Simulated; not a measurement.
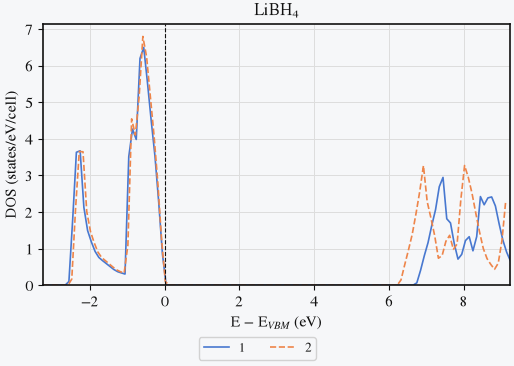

Total densities of states of LiBH₄, space group R3m (No. 160), 6 atoms in the cell, by two methods on the same cell. Each is counted from its own valence-band top.

Question: Which curve is which? The methods: r2SCAN, PBE.

Answer: 1 is r2SCAN; 2 is PBE. r2SCAN gives a gap of 6.69 eV and PBE gives a gap of 6.24 eV.

Settings. r2SCAN: DFT r2SCAN, scalar-relativistic, plane waves, PAW, no spin polarisation, 6×6×6 k mesh, 500 eV cutoff. PBE: DFT PBE, scalar-relativistic, plane waves, PAW, no spin polarisation, 6×6×6 k mesh, 420 eV cutoff.

The structure is an invented one, so it need not be a known or stable phase.

Wall times with 6 atoms in the input: PBE single point, 15 s; r2SCAN single point, 19 s. They ran on 4 threads of Arm Neoverse V2. Each time covers all that its run computed. The hosts were shared, and the program was a development build.
